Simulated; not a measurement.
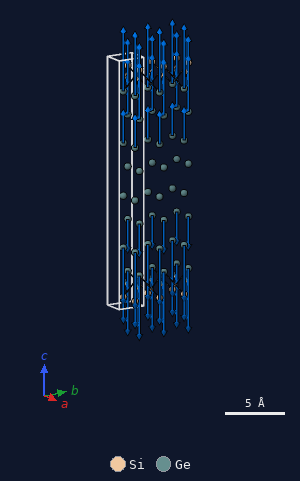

This is a relaxation of solid SiGe₄ (a generated structure, set up in P-3m1). The starting structure is drawn; blue arrows show the displacements (the part carried along by the change of the cell is left out), magnified 50 times.

A ball-and-stick model of the cell of the calculation, repeated 2 × 3 × 1 with one cell outlined, seen slightly off an axis.

The calculation used DFT PBE, scalar-relativistic, plane waves, PAW. (plane-wave cutoff 420 eV; k-point mesh 12 × 12 × 2; occupations gaussian; smearing width 0.1 eV; no spin polarisation; cell and atoms relaxed; force threshold 0.01 eV/Å; at most 80 steps)

Q: Atoms of which element are displaced furthest, and by how much?

A: Germanium: up to 0.11 Å, against 0.05 Å for silicon.

Q: Describe the change and its energy.

A: The energy falls by 4.6 meV per atom in 5 accepted moves (8 points after the start). Largest force component: 0.24 eV/Å at the start, 0.0042 eV/Å at the end. Pressure: 0.29 GPa at the start and −0.01 GPa at the end. The line search rejected the trial steps at points 2, 6 of the run, counted from 0. The SCF was repeated once at an unchanged geometry on a basis and grid sized afresh for the cell, which shifted the energy by less than 0.05 meV per atom at most. The largest moves relative to the cell, 0.11 Å, are those of Ge atoms. Largest moves by element: Ge 0.11 Å, Si 0.05 Å. The volume changes by +1.4 %, with a = b 3.169 → 3.196 Å (+0.9 %), c 21.529 → 21.466 Å (−0.3 %). Some distances before and after: Si–Si 2.523 → 2.465 Å, Ge–Si 2.712 → 2.671 Å. Among the angles between lasting bonds that change: Si–Si–Ge 91.1° → 87.8°, Si–Si–Si 77.8° → 80.8°, Ge–Si–Ge 71.5° → 73.5°. The space group stays P-3m1 (No. 164).

The PBE cell relaxation behind this (10 atoms in its input) took 4.5 min of wall time on one thread of Intel Xeon at 2.7 GHz, with a peak memory of 0.71 GiB. The command was `dft run input.yaml --threads 1 --pin off --max-ram 2560MiB --backend cpu --events-out ev --progress --plain --runs-dir out`. The host was shared, so the time is rough. The program was a development build.
